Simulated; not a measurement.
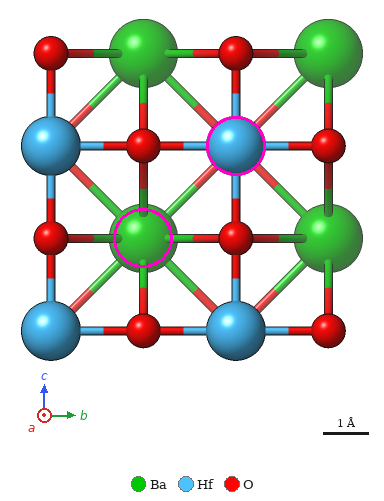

Perfect BaHfO3. Style: ball-and-stick. Shown: the atoms within 5.3 Å of one point, in a slice 4.2 Å thick across the line of sight, along the a axis.

Computed with DFT, PBEsol, PAW, plane waves. (plane-wave cutoff 420 eV; k-point mesh 1 × 1 × 1; mesh shifted by (0.25, 0.25, 0.25); no spin polarisation) Fermi-Dirac smearing of 0.01 eV. The axes drawn are those of the host's conventional cell.

A hafnium atom is replaced by barium and a barium atom is replaced by hafnium, the two sites 3.6 Å apart at the ringed places, in charge state 0. The supercell has 40 sites, and the atoms are relaxed at the host's cell.

Q: How do the neighbours respond?

A: In the host the Hf atom has 6 O at 2.08 Å; the Ba atom ends with 6 O at 2.40 to 2.54 Å. In the host the Ba atom has 12 O at 2.94 Å; the Hf atom ends with 6 O at 2.06 to 2.23 Å. Of the host's atoms, an oxygen atom moves furthest from its site, by 0.85 Å. The Ba atom itself moves about 0.49 Å from where it was put, the exact value depending on how a shift of the host is counted. The Hf atom itself moves about 0.77 Å from where it was put, the exact value depending on how a shift of the host is counted.

The relaxed defect, seen from the same direction:

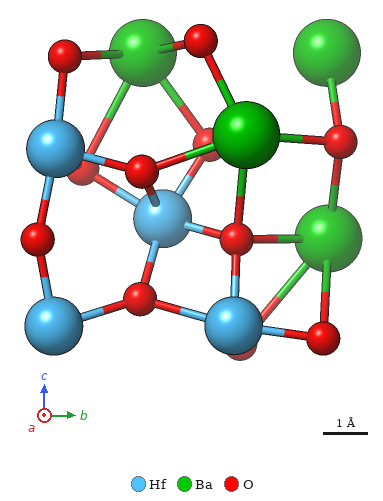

Limits of the set-up: the periodic images lie only 8.3 Å apart, so the values are limited by the cell's size.

Run time: the PBEsol relaxation behind this (40 atoms in its input) needed 51 s of wall time on 8 threads of Intel Xeon Platinum 8488C. Launch command: `dft run in.yaml --threads 8 --pin off --max-ram 13300MiB --runs-dir r --events-out ev --progress --plain`. The machine was shared with other jobs. The program was a development build.
